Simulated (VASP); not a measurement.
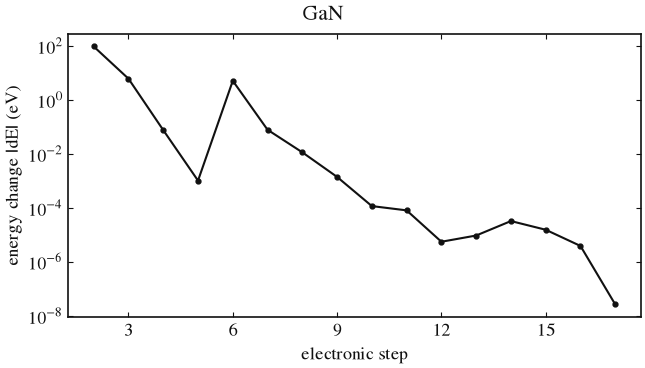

Figure. Electronic steps of a calculation: energy change |dE|. The run: GaN (F-43m, 2 atoms in the cell), by DFT, r2SCAN, plane waves, PAW (VASP 6.6.1); cutoff 520 eV, 10×10×10 k-mesh, Gaussian smearing of 0.01 eV.

It converged, after 17 steps. The energy change falls unevenly and jumps up by a factor of two or more twice on the way down, most sharply at step 6 (by about 4 orders of magnitude). The jump at step 6 comes where the charge density, held fixed for the first 5 steps, starts to be updated. The energy change starts near 90 and ends near 3 × 10⁻⁸ eV.

Run time: a run of the r2SCAN single point behind this (2 atoms in its input) needed 68 s of wall time on one MPI rank of Intel Xeon Platinum 8488C. The host was shared with other jobs, which can slow a run.
